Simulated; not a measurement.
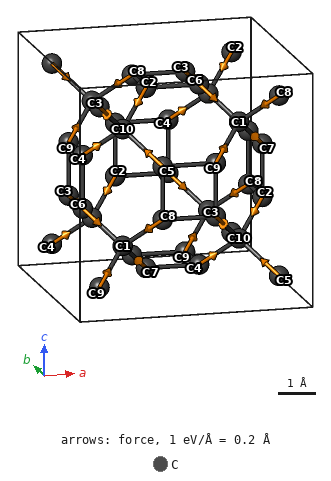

Starting geometry of a crystal of C (a generated structure, set up in Fm-3m) (coarse preliminary run) with the computed forces as orange arrows. A ball-and-stick model of the conventional cell (4 times the calculation's cell), seen from a free direction. Lengths and directions refer to the drawn axes.

Level of theory: DFT PBE, scalar-relativistic, plane waves, PAW.

The input:
```yaml
crystal:
  lattice:
    - [0.0, 3.28958702, 3.28958702]
    - [3.28958702, 0.0, 3.28958702]
    - [3.28958702, 3.28958702, 0.0]
  atoms:
    - { symbol: C, position: [0.25, 0.25, 0.25] }
    - { symbol: C, position: [0.88598329, 0.88598329, 0.88598329] }
    - { symbol: C, position: [0.88598329, 0.88598329, 0.34205014] }
    - { symbol: C, position: [0.88598329, 0.34205014, 0.88598329] }
    - { symbol: C, position: [0.34205014, 0.88598329, 0.88598329] }
    - { symbol: C, position: [0.65794986, 0.11401671, 0.11401671] }
    - { symbol: C, position: [0.11401671, 0.11401671, 0.65794986] }
    - { symbol: C, position: [0.11401671, 0.65794986, 0.11401671] }
    - { symbol: C, position: [0.11401671, 0.11401671, 0.11401671] }
    - { symbol: C, position: [0.75, 0.75, 0.75] }
basis:
  ecutwfc: 420
kpoints:
  mp_grid: { grid: [4, 4, 4] }
hamiltonian:
  xc: pbe
scf:
  occupations: { method: gaussian, width: 0.1 }
  lower_state_search: "off"
output:
  forces: true
  stress: true
  eigenvalues: true
relax:
  adjacent_minimum: "off"
  f_tol: 0.04
  max_steps: 70
  cell: { stress_tol: 0.4 }
```

Launched with:
```bash
dft run input.yaml --threads 1 --pin off --max-ram 2560MiB --backend cpu --events-out ev --progress --plain --runs-dir out
```

Question: Is this structure relaxed? If not, where do the atoms go?

Answer: It isn't relaxed: the largest force vector, on C atoms, is 3.78 eV/Å. The atoms end up moving mostly along the starting forces (cosine between the two patterns 1.00). Over 3 accepted moves (4 points after the start) the energy falls by 86.9 meV per atom. The largest force component goes from 2.2 to 0.02 eV/Å. The pressure goes from 25.60 to 0.10 GPa. At 1 point the geometry stayed and the basis and grid were re-selected for the new cell (energy shift of 2.1 meV per atom at most each time). The largest moves relative to the cell, 0.042 Å, are those of 8 atoms (C2, C3, C4, C5 and others). C9 goes along [1 1 1]. The drawn cell changes as follows: a = b = c 6.579 → 6.693 Å (+1.7 %); the volume changes by +5.3 %. Some distances before and after: C2–C6 1.500 → 1.575 Å, C1–C6 1.550 → 1.535 Å. The space group stays Fm-3m (No. 225). Cost: 3.2 s on 1 thread of Intel(R) Xeon(R) 6975P-C (Granite Rapids) (shared host), peak memory 0.45 GiB.
